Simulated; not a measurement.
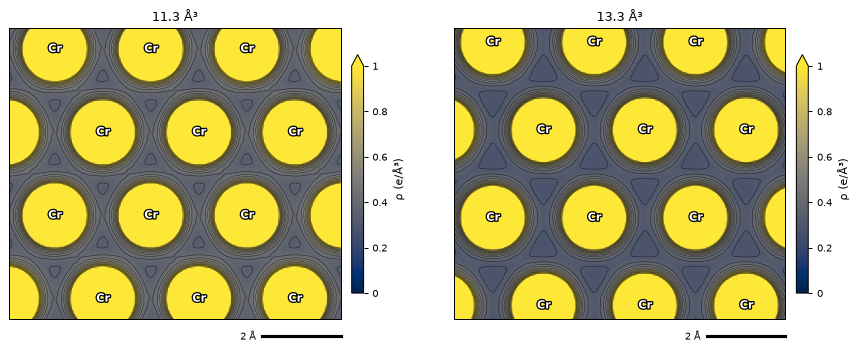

Cr. The valence charge density (pseudo) of cells scaled evenly to different volumes (given per atom above each panel), on the (001) plane of each (indices in the axes of the cell below), at one length scale and on one colour scale.

A generated structure, not necessarily the stable one; the program warned that a starting moment wasn't kept; spin-polarised, but the moments vanished.

Method: DFT, BLYP, plane waves (420 eV) with PAW, scalar-relativistic.

In a PAW calculation such maps are meaningful between the atoms, not at the nuclei.

The largest cell:

```cif
data_structure
_symmetry_space_group_name_H-M 'P 1'
_symmetry_Int_Tables_number 1
_cell_length_a 2.5822
_cell_length_b 2.5822
_cell_length_c 9.2010
_cell_angle_alpha 90.000
_cell_angle_beta 90.000
_cell_angle_gamma 120.000
_cell_volume 53.13
loop_
_atom_site_label
_atom_site_type_symbol
_atom_site_fract_x
_atom_site_fract_y
_atom_site_fract_z
_atom_site_occupancy
Cr1 Cr 0.00000 0.00000 0.00000 1
Cr2 Cr 0.00000 0.00000 0.50000 1
Cr3 Cr 0.33333 0.66667 0.25000 1
Cr4 Cr 0.66667 0.33333 0.75000 1
```

| volume (Å³/atom) | Cr–Cr contact in the plane (Å) | ρ at its midpoint (e/Å³) | 
| --- | --- | --- |
| 11.31 | 2.448 | 0.398 | 
| 12.30 | 2.517 | ? | 
| 13.28 | 2.582 | 0.320 | 

Question: What values belong in the row with question marks?

Answer: Over the known rows ln ρ falls by 1.63 per Å of Cr–Cr distance (the line through the two), which gives 0.356 e/Å³ at 2.517 Å; the calculation gives 0.356 e/Å³.

Cost: 3 timed runs behind this (inputs of 4 atoms) took 13 to 22 s of wall time each, on 2 threads of Intel Xeon 6975P-C (Granite Rapids). The hosts were shared, and the program was a development build.
